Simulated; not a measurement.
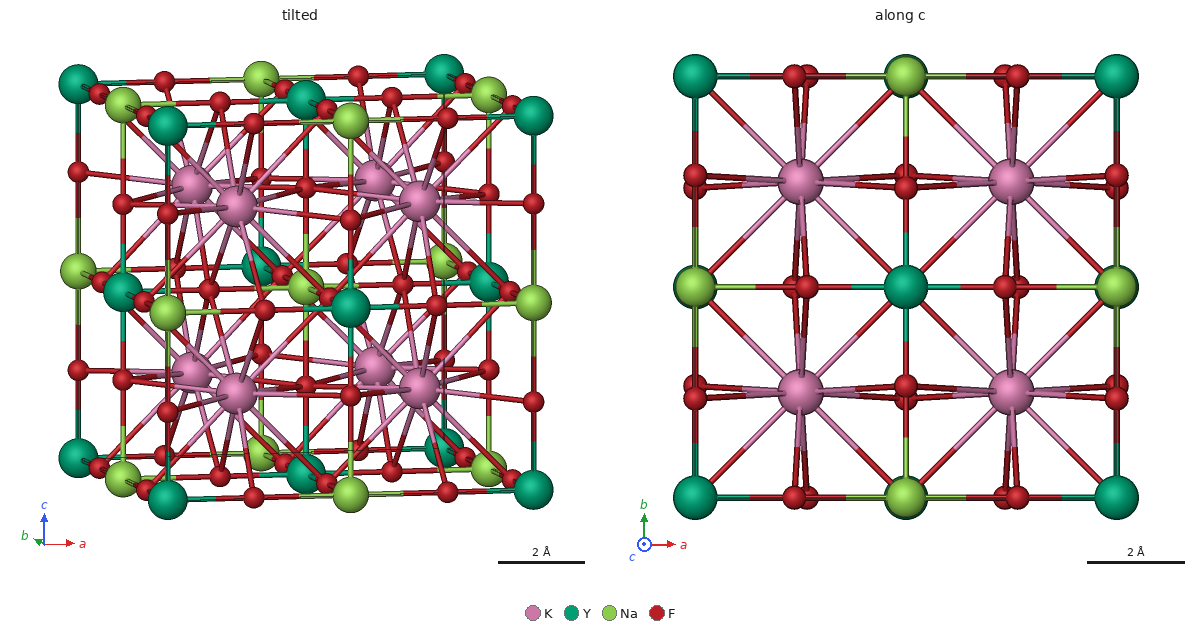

Ball-and-stick representation of a periodic structure, projected slightly off an axis and along the c axis. Atoms at the boundary of the conventional unit cell (the box) are drawn once for each face, edge or corner they touch. Cell: a = 8.76 Å, b = 8.76 Å, c = 8.76 Å, α = 90.00°, β = 90.00°, γ = 90.00°.

The structure is a generated cell, made by putting these elements into a known structure type (the compound may or may not exist in this form); no relaxation was done. A calculation with the program used it as input.

> Give a description of the structure.

This is K2NaYF6. The space group is Fm-3m (No. 225); the lattice is face-centred cubic. Among the common structure types it is double perovskite (elpasolite, K₂NaAlF₆ type). In the cell are 8 K, 4 Na, 4 Y, 24 F, which makes 4 formula units. K is coordinated by twelve F in a cuboctahedral arrangement at about 3.1 Å. Around each Y lie six F in an octahedral arrangement at about 2.1 Å. Each Na is bonded to six F in an octahedral arrangement at about 2.3 Å. The F atoms are each bonded to four K, one Y and one Na in a distorted octahedral arrangement (about 3.1 Å to K, 2.1 Å to Y, 2.3 Å to Na). With all bonds counted the structure is a three-dimensional framework. Leaving out the bonds to K and Na, what remains is separate YF6 groups.

Calculation details: DFT, PAW plane waves, PBE; a 420 eV plane-wave basis, k-points about 0.25 Å⁻¹ apart, Fermi-Dirac smearing of 0.1 eV, no spin polarisation.

> Does it come out as a metal, or with a gap?

An insulator at this level, with a gap of 6.54 eV on the k-mesh.

> How charged are the atoms, by the Bader scheme?

K +0.90 e; Na +0.89 e; Y +2.27 e; F -0.83 e.

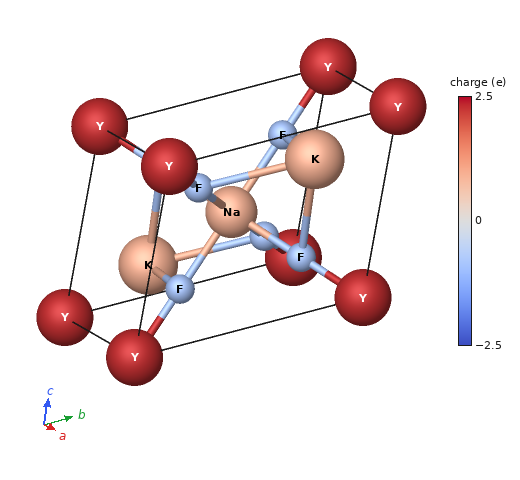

The atoms coloured by those charges. The run's cell of 10 atoms is drawn, so axes and origin can differ from the first picture.

> Are forces and stress small enough to call this relaxed?

No. The largest force is 2.03 eV/Å, on F. The pressure is 7.1 GPa, so the cell would expand.

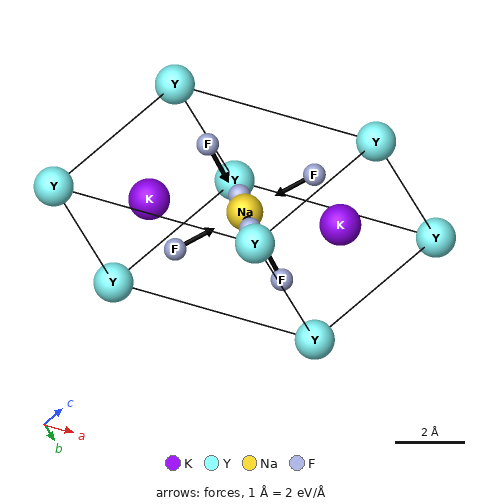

The forces as arrows. The run's cell of 10 atoms is drawn, so axes and origin can differ from the first picture.

Timing: the run behind this (10 atoms in its input) took 77 s on one thread (processor not recorded). The program was a development build.
